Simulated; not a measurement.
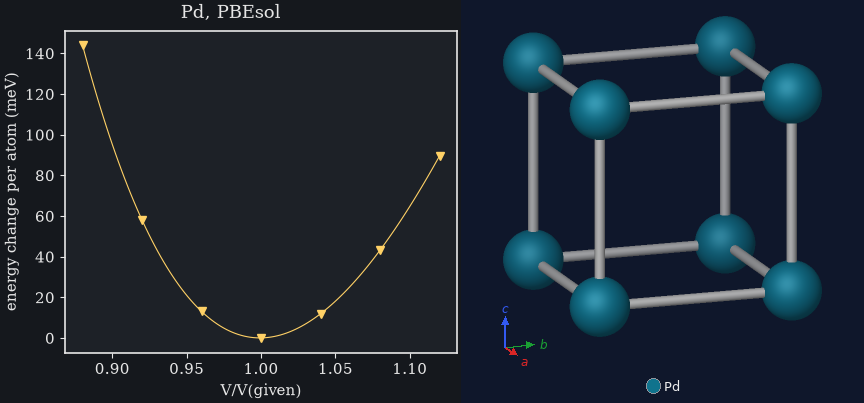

Plotted: energy change per atom against V/V(given) for Pd, space group Pm-3m (No. 221). The conventional cell is drawn beside the plot.

The given structure:
```
CELL_PARAMETERS angstrom
2.56621 0.00000 0.00000
0.00000 2.56621 0.00000
0.00000 0.00000 2.56621
ATOMIC_POSITIONS crystal
Pd 0.00000 0.00000 0.00000
```

Calculation: plane-wave DFT, scalar-relativistic PAW made under PBE with cores redone for the functional, no dispersion; the given relaxed cell is scaled uniformly, energy at zero smearing counts from the unscaled cell, pressure at the given Fermi-Dirac smearing is positive in compression. Level: PBEsol, spin-polarised. The state reached is without moments.

- wave cutoff: 420 eV
- smearing width: 0.05 eV
- k mesh: 14×14×14

V(given) is 16.90 Å³/atom.

From this curve and the settings, what does the calculation give for the pressure at the same points?

The pressure falls from 26.37 GPa at V/V(given) 0.88 to −12.37 GPa at 1.12, and changes sign near 1.00.

| V/V(given) | pressure (GPa) |
| --- | --- |
| 0.88 | 26.37 |
| 0.92 | 15.21 |
| 0.96 | 6.67 |
| 1.00 | 0.00 |
| 1.04 | −5.23 |
| 1.08 | −9.28 |
| 1.12 | −12.37 |

Keep in mind: search for a lower magnetic state is off.

Run times: 7 timed runs behind this (PBEsol equation of state) needed 3.3 to 4.7 s of wall time each (median 3.9 s), on 2 threads of Arm Neoverse V1. The hosts were shared with other jobs. The program was a development build.
